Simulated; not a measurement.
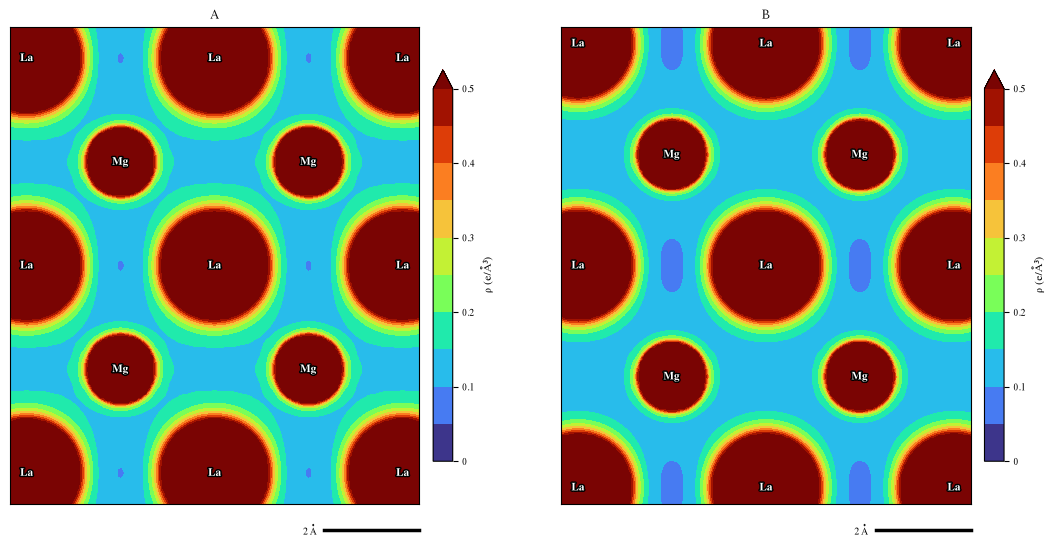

LaMg. The valence electron density of two cells that differ in size and shape, on the (11̄0) plane of each (indices in the axes of the calculation cell), at one length scale and on one colour scale: B has 24.4 Å³ an atom and A 22.3.

Computed with DFT PBE, scalar-relativistic, plane waves, PAW.

The density is the valence pseudo-density of a PAW calculation; it isn't the true density close to the nuclei.

The larger cell:

```
CELL_PARAMETERS angstrom
3.51756 -0.20808 0.00000
-0.20808 3.51756 0.00000
0.00000 0.00000 3.96345
ATOMIC_POSITIONS crystal
La 0.00000 0.00000 0.00000
Mg 0.50000 0.50000 0.50000
```

The smaller cell: a = 3.380 Å, b = 3.380 Å, c = 3.963 Å, α = 90.00°, β = 90.00°, γ = 99.42°.

Q: What changes from the larger cell to the smaller?

A: From the larger cell to the smaller, La–Mg goes from 3.07 to 2.95 Å, and the density at its midpoint from 0.16 to 0.2 e/Å³; the pressure goes from 13 to 20 GPa.

Time and hardware: of two timed runs behind this (PBE single point; inputs of 2 atoms), the shorter needed 7 s of wall time and the longer 9.9 s, on 2 threads of Intel Xeon Platinum 8259CL (Skylake/Cascade Lake). The hosts were shared with other jobs. The program was a development build.
